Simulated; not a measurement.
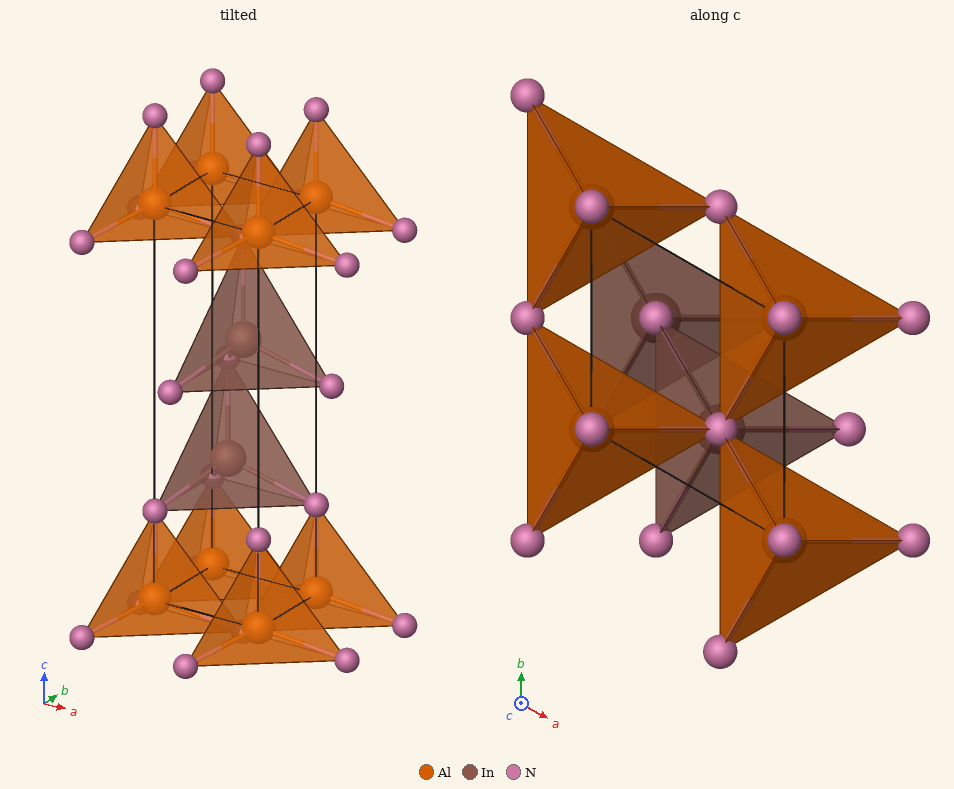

View slightly off an axis and along the c axis, drawn as a polyhedral model. The wireframe shows the conventional unit cell. A few atoms beyond the faces are included.

AlIn2N3, space group P3m1 (No. 156), a = 3.379 Å, b = 3.379 Å, c = 8.384 Å, α = 90.00°, β = 90.00°, γ = 120.00°. The cell started as a structure type filled with these elements by a generator (whether the compound takes this form wasn't checked). Earlier steps of the study, as a rule a relaxation of our own, may have changed the cell and positions, so they can lie some per cent off the listed ones. The program was used for an electronic-structure calculation on it.

This one geometry was computed with an electronic-structure code (DFT, plane waves, PAW) at five levels of theory: r2SCAN, PBE0, HSE06, PBE with spin-orbit coupling and PBE. It was relaxed beforehand with r2SCAN.

**Which level gives the highest pressure at this volume, and what does that say about its equilibrium volume?**

Highest: PBE with spin-orbit coupling (4.0 GPa) and PBE (4.0 GPa), which points to the largest equilibrium volume. Lowest, with the smallest volume: PBE0 (-1.3 GPa) and HSE06 (-1.2 GPa). Levels within 0.5 GPa of each other can't be told apart.

**How does the band gap change with the level of theory?**

PBE with spin-orbit coupling: a gap of 0.35 eV, direct; PBE: a gap of 0.36 eV, direct; r2SCAN: a gap of 0.68 eV, direct; HSE06: a gap of 1.36 eV, direct; PBE0: a gap of 2.02 eV, direct.

**Collect the results in a table.**

| level | cutoff (eV) | k-mesh of the run's cell | gap (eV) | pressure (GPa) |
| --- | --- | --- | --- | --- |
| r2SCAN | 500 | 12×12×4 | 0.68 | 0.0 |
| PBE0 | 420 | 6×6×2 | 2.02 | -1.3 |
| HSE06 | 420 | 6×6×2 | 1.36 | -1.2 |
| PBE with spin-orbit coupling | 420 | 12×12×4 | 0.35 | 4.0 |
| PBE | 420 | 12×12×4 | 0.36 | 4.0 |

Gaps are taken on the k-mesh, the band path or extra points of each run.

Timing: 5 timed runs behind this (inputs of 6 atoms) took 6 to 50 s of wall time each (median 35 s), on 4 threads of Arm Neoverse V1. Among them: PBE band structure, 6 s; r2SCAN single point, 12 s; PBE0 single point, 48 s; HSE06 single point, 50 s. Launch command: `dft run input.yaml --threads 4 --pin off --max-ram 6451MiB --backend cpu --events-out ev --progress --plain --runs-dir out`. This isn't a like-for-like benchmark. The hosts were shared with other jobs. The program was a development build.
